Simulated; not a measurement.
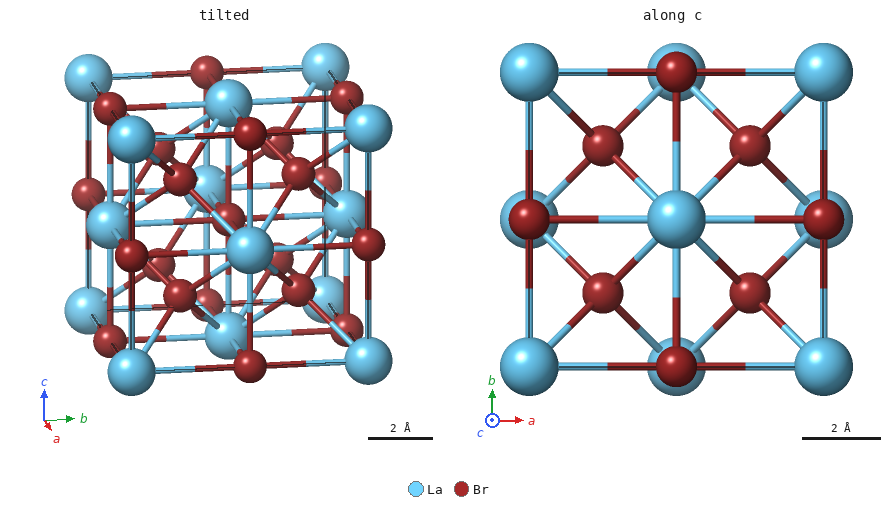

Ball-and-stick drawing of the structure, looking slightly off an axis and along the c axis. The conventional unit cell is drawn as a box.

LaBr$_{3}$, D0₃ (BiF₃ or Fe₃Al type), space group Fm-3m (No. 225), a = 7.583 Å, b = 7.583 Å, c = 7.583 Å, α = 90.00°, β = 90.00°, γ = 90.00°. The cell started as a structure type filled with these elements by a generator (whether the compound takes this form wasn't checked). Earlier steps of the study, as a rule a relaxation of our own, may have changed the cell and positions, so they can lie some per cent off the listed ones. A calculation with the program used it as input.

This one geometry was computed with an electronic-structure code (DFT, plane waves, PAW) at six levels of theory: HSE06, PBE with spin-orbit coupling, PBE, PBEsol, LDA and r2SCAN.

Q: Which level gives the highest pressure at this volume, and what does that say about its equilibrium volume?

A: Highest: PBE with spin-orbit coupling (0.0 GPa), PBE (0.0 GPa) and r2SCAN (-0.3 GPa), which points to the largest equilibrium volume. Lowest, with the smallest volume: LDA (-4.7 GPa). Levels within 0.5 GPa of each other can't be told apart.

Q: How does the band gap change with the level of theory?

A: PBE with spin-orbit coupling: a gap of 1.67 eV on the k-mesh; LDA: a gap of 1.75 eV on the k-mesh; PBE: a gap of 1.79 eV, direct; PBEsol: a gap of 1.81 eV on the k-mesh; r2SCAN: a gap of 2.16 eV on the k-mesh; HSE06: a gap of 2.86 eV on the k-mesh.

Q: Collect the results in a table.

A:
| level | cutoff (eV) | k-mesh of the run's cell | gap (eV) | pressure (GPa) |
| --- | --- | --- | --- | --- |
| HSE06 | 420 | 4×4×4 | 2.86 | -0.9 |
| PBE with spin-orbit coupling | 420 | 8×8×8 | 1.67 | 0.0 |
| PBE | 420 | 8×8×8 | 1.79 | 0.0 |
| PBEsol | 420 | 8×8×8 | 1.81 | -3.0 |
| LDA | 420 | 8×8×8 | 1.75 | -4.7 |
| r2SCAN | 500 | 8×8×8 | 2.16 | -0.3 |

Gaps are taken on the k-mesh, the band path or extra points of each run.

Wall-clock times with 4 atoms in the input: LDA single point, 2.4 s; PBEsol single point, 2.6 s; r2SCAN single point, 6.6 s; PBE single point, 15 s; HSE06 single point, 23 s; PBE single point with spin-orbit coupling, 29 s. They ran on 2 threads of Arm Neoverse V2. Launch command: `dft run input.yaml --threads 2 --pin off --max-ram 2662MiB --backend cpu --events-out ev --progress --plain --runs-dir out`. This isn't a like-for-like benchmark. The hosts were shared, and the program was a development build.
